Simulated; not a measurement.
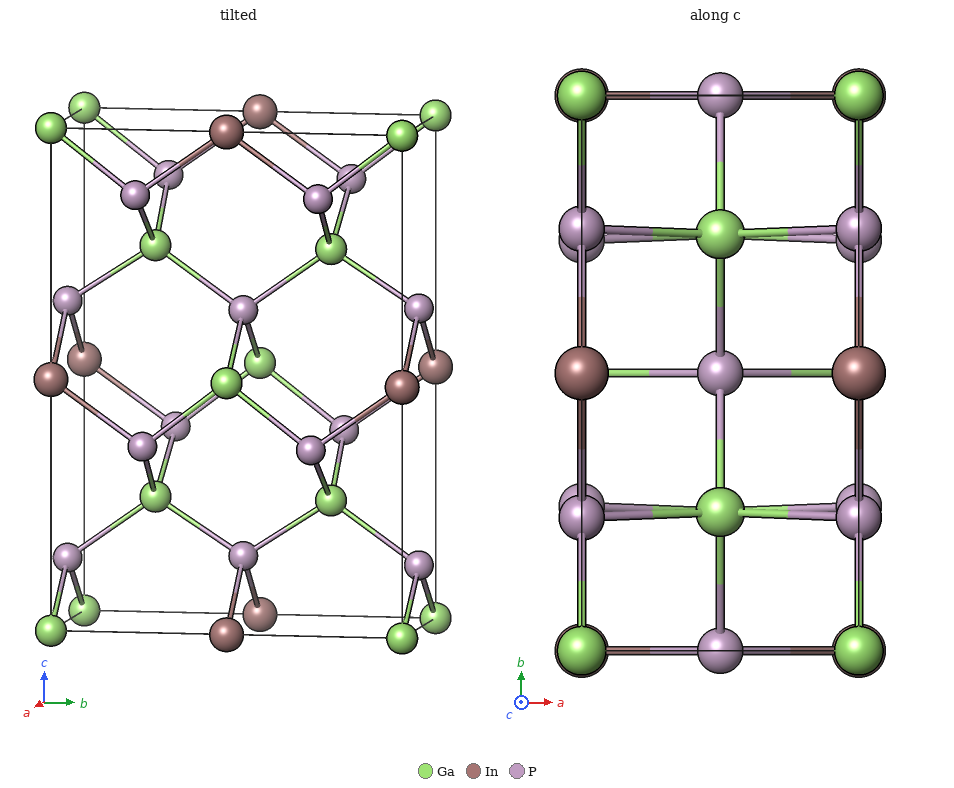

Crystal structure, ball-and-stick style, seen slightly off an axis and along the c axis. Lines trace the edges of the conventional unit cell.

InGa$_{3}$P$_{4}$, space group Amm2 (No. 38), a = 3.933 Å, b = 7.878 Å, c = 11.152 Å, α = 90.00°, β = 90.00°, γ = 90.00°. The structure comes from a structure type filled with these elements by a generator (whether the compound takes this form wasn't checked). Earlier steps of the study may have refined or changed the cell and positions. It was run through an electronic-structure code as a DFT input.

This one geometry was computed with an electronic-structure code (DFT, plane waves, PAW) at five levels of theory: r2SCAN, PBE0, HSE06, PBE with spin-orbit coupling and PBE. It was relaxed beforehand with r2SCAN.

Which level gives the highest pressure at this volume, and what does that say about its equilibrium volume?

Answer. Highest: PBE with spin-orbit coupling (2.2 GPa) and PBE (2.2 GPa), which points to the largest equilibrium volume. Lowest, with the smallest volume: r2SCAN (0.0 GPa), PBE0 (0.1 GPa) and HSE06 (0.4 GPa). Levels within 0.5 GPa of each other can't be told apart.

How does the band gap change with the level of theory?

Answer. PBE with spin-orbit coupling: a gap of 1.04 eV, direct; PBE: a gap of 1.06 eV, direct; r2SCAN: a gap of 1.48 eV, direct; HSE06: a gap of 1.94 eV, direct; PBE0: a gap of 2.61 eV, direct.

Collect the results in a table.

Answer.
| level | cutoff (eV) | k-mesh of the run's cell | gap (eV) | pressure (GPa) |
| --- | --- | --- | --- | --- |
| r2SCAN | 500 | 6×4×4 | 1.48 | 0.0 |
| PBE0 | 420 | 4×2×2 | 2.61 | 0.1 |
| HSE06 | 420 | 4×2×2 | 1.94 | 0.4 |
| PBE with spin-orbit coupling | 420 | 6×4×4 | 1.04 | 2.2 |
| PBE | 420 | 6×4×4 | 1.06 | 2.2 |

Gaps are taken on the k-mesh or band path of each run.

Cost: 5 timed runs behind this (inputs of 8 atoms) took 12 to 53 s of wall time each (median 28 s), on 2 threads of AMD EPYC 7R13 (Zen 3), plus one NVIDIA H100 GPU for 3 of the runs. Of these: r2SCAN single point, 22 s on 2 threads; PBE band structure, 28 s on 2 threads; HSE06 single point, 35 s on one NVIDIA H100 GPU, with 2 threads; PBE0 single point, 53 s on one NVIDIA H100 GPU, with 2 threads. The times give a sense of scale, and aren't a controlled comparison. The hosts were shared, and the program was a development build.
